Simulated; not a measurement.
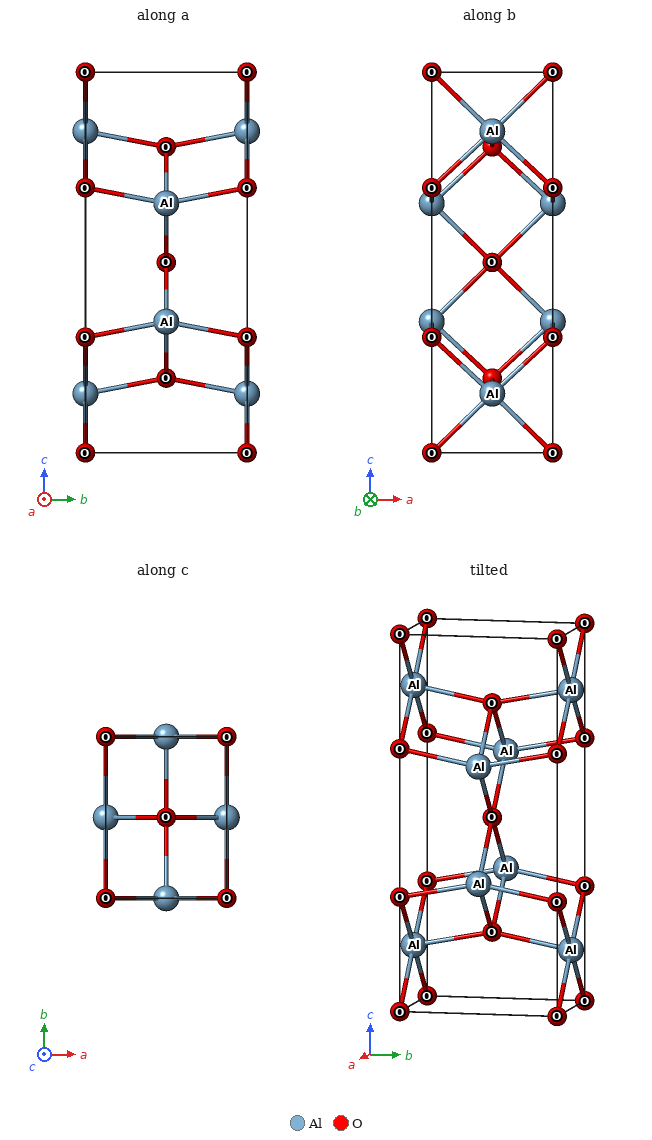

A ball-and-stick rendering, viewed along the a axis, along the b axis, along the c axis and slightly off an axis. Lines trace the edges of the conventional unit cell.

Lattice parameters: a = 2.7991 Å, b = 3.7368 Å, c = 8.8035 Å, α = 90.000°, β = 90.000°, γ = 90.000°.

> Express the structure as a CIF in P1 with every atom of the cell, with free fractional coordinates to two decimals.

```cif
data_structure
_symmetry_space_group_name_H-M 'P 1'
_symmetry_Int_Tables_number 1
_cell_length_a 2.7991
_cell_length_b 3.7368
_cell_length_c 8.8035
_cell_angle_alpha 90.000
_cell_angle_beta 90.000
_cell_angle_gamma 90.000
_cell_volume 92.08
loop_
_atom_site_label
_atom_site_type_symbol
_atom_site_fract_x
_atom_site_fract_y
_atom_site_fract_z
_atom_site_occupancy
Al1 Al 0.50 0.00 0.16 1
Al2 Al 0.00 0.50 0.34 1
O1 O 0.00 0.00 0.00 1
O2 O 0.50 0.50 0.20 1
O3 O 0.00 0.00 0.30 1
Al3 Al 0.00 0.50 0.66 1
Al4 Al 0.50 0.00 0.84 1
O4 O 0.50 0.50 0.50 1
O5 O 0.00 0.00 0.70 1
O6 O 0.50 0.50 0.80 1
```

The model was built from a structure type filled with these elements by a generator (whether the compound takes this form wasn't checked). The structure drawn was relaxed with DFT PBE, scalar-relativistic, plane waves, PAW.

Run time: the PBE cell relaxation behind this (10 atoms in its input) took 3.7 min of wall time on one thread of AMD EPYC 7B13 (Zen 3), with a peak memory of 0.59 GiB. Launch command: `dft run input.yaml --threads 1 --pin off --max-ram 2560MiB --backend cpu --events-out ev --progress --plain --runs-dir out`. The host was shared, and the program was a development build.
